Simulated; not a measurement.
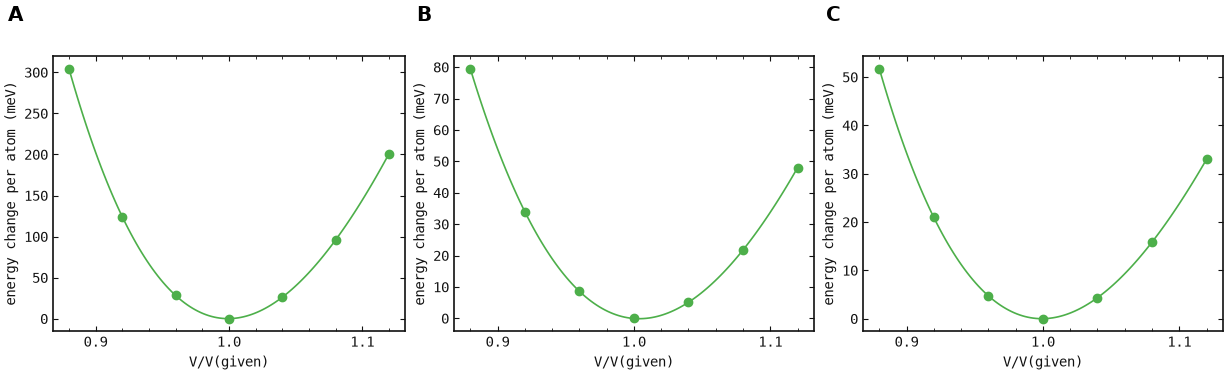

Each panel shows the energy change per atom against V/V(given) for one of these solids: Br, Cmce (No. 64), 40.0 Å³/atom; P, P6_3/mmc (No. 194), 15.1 Å³/atom; Re, P6_3/mmc (No. 194), 14.9 Å³/atom.

Computed with an electronic-structure code: plane-wave DFT, scalar-relativistic PAW made under PBE with cores redone for the functional, no dispersion; the given relaxed cell is scaled uniformly, energy at zero smearing counts from the unscaled cell, pressure at the given Fermi-Dirac smearing is positive in compression. Level: PBE, no spin polarisation.

> Match the panels to the solids.

A is Re (energy change per atom from 0 meV to 305 meV, V0 14.94 Å³/atom, B0 363 GPa); B is P (energy change per atom from 0.00 meV to 79.54 meV, V0 15.15 Å³/atom, B0 90.2 GPa); C is Br (energy change per atom from 0.00 meV to 51.75 meV, V0 39.98 Å³/atom, B0 22.7 GPa).

For Br, limits of the calculation: bonds stretch with the cell, so the curve is stiffer than the relaxed crystal; no dispersion: the cell expands far past the measured one.

Time and hardware: 21 timed runs behind this (PBE equation of state; inputs of 2 to 4 atoms) took 8.1 to 13 s of wall time each (median 9.5 s), on one thread (processor not recorded). The program was a development build.
